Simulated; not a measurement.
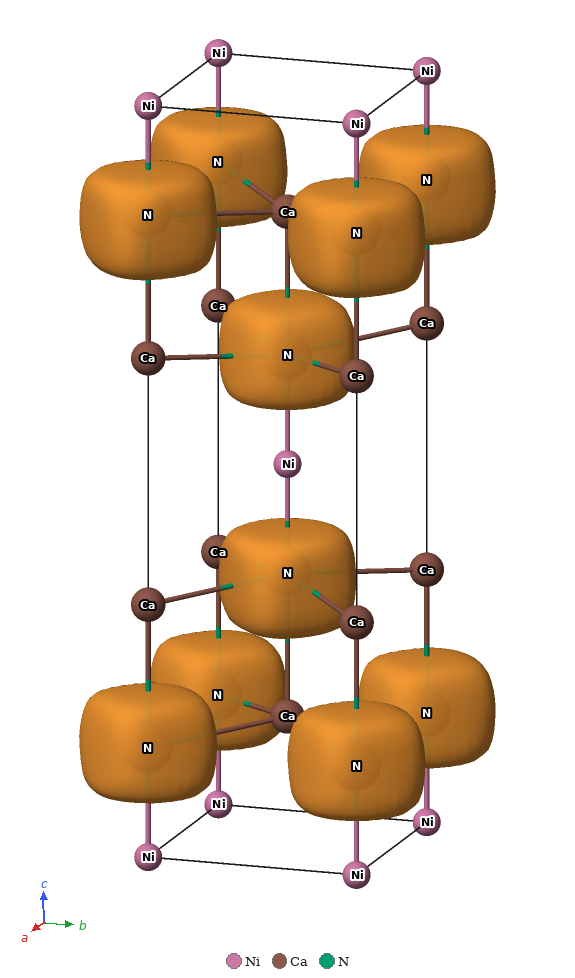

*Ca2NiN2. Isosurface of the electron localisation function at 0.6 (orange), seen slightly off an axis. Core shells are left out. Sticks mark near contacts.*

Space group I4/mmm; built by placing these elements on a known structure type; not relaxed (largest force 1.0 eV/Å); computed pressure about 4 GPa in this cell; Hubbard U of 5.33 eV on Ni d only.

The calculation used an electronic-structure code, DFT, PAW plane waves, r2SCAN+U, spin-orbit.

Core electrons are frozen (PAW), and the valence fields are smoothed inside the atomic spheres.

**Where are the electrons localised?**

At this value the surface marks out four regions wrapped around N (the valence shell of each), counted in one cell of 10 atoms. Regions shared between cells count once. Profiles from the grid: Ni–N (1.79 Å): the ELF peaks at about 0.80 in the valence shell of N, 0.6 Å from its nucleus, and is about 0.35 at the midpoint. Ca–N (2.35 Å): the ELF peaks at about 0.85 in the valence shell of N, 0.7 Å from its nucleus, and is about 0.10 at the midpoint (a closed-shell, largely ionic contact).

**How much charge does the calculation move between the atoms?**

Electrons move from Ni and Ca towards N. Bader charges: Ni +0.51, Ca +1.45 and N −1.71 e.

The run behind this (5 atoms in its input) took 5.8 min (wall time) on 2 threads (processor not recorded). The program was a development build.
